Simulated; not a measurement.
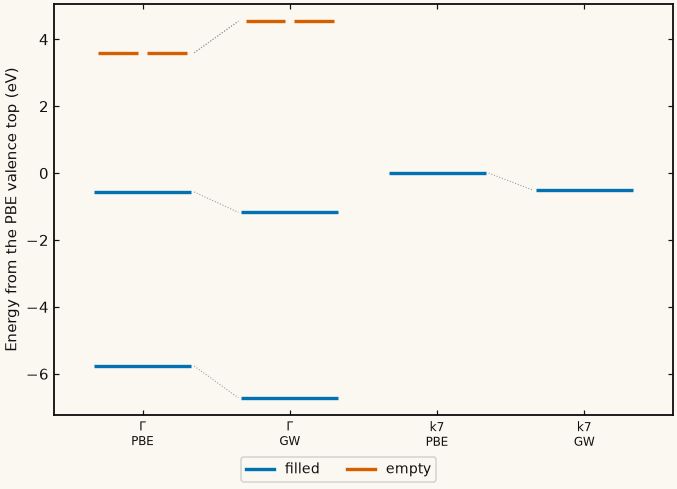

Kohn-Sham (PBE) and quasiparticle levels side by side at points of the k mesh; filled and empty levels have different colours.

The input:

```
crystal:
  lattice:
    - [0.0, 2.4704, 2.4704]
    - [2.4704, 0.0, 2.4704]
    - [2.4704, 2.4704, 0.0]
  atoms:
    - { symbol: Zr, position: [0.0, 0.0, 0.0] }
    - { symbol: O, position: [0.25, 0.25, 0.25] }
    - { symbol: O, position: [0.75, 0.75, 0.75] }
basis:
  precision: f64
  xc_grid: 2
kpoints:
  mp_grid: { grid: [4, 4, 4], shift: [0, 0, 0] }
hamiltonian:
  xc: pbe
  dispersion: none
  pseudopotentials: { kind: paw, source: dft, level: accurate }
magnetization:
  spin_polarized: false
scf:
  lower_state_search: "off"
  max_iter: 200
  occupations: { method: fixed }
  convergence: { dr2_threshold: "1e-10 eV" }
output: {}
gw:
  n_empty_bands: 194
  ecut_chi: 200
  ecutfock_ratio: 2
  qp_bands: [v11, c2]
  plasmon_pole_fit_frequency: 27.05
```

Q: By how much does GW open the gap?

A: The gap on the mesh goes from 3.60 eV in PBE to 5.05 eV, an opening of 1.45 eV.

Q: How is the correction shared between the two band edges?

A: The valence top moves by −0.51 eV and the conduction bottom by +0.94 eV.

These values hold for 194 empty bands and a screening cutoff of 200 eV on this mesh, not for the basis limit.
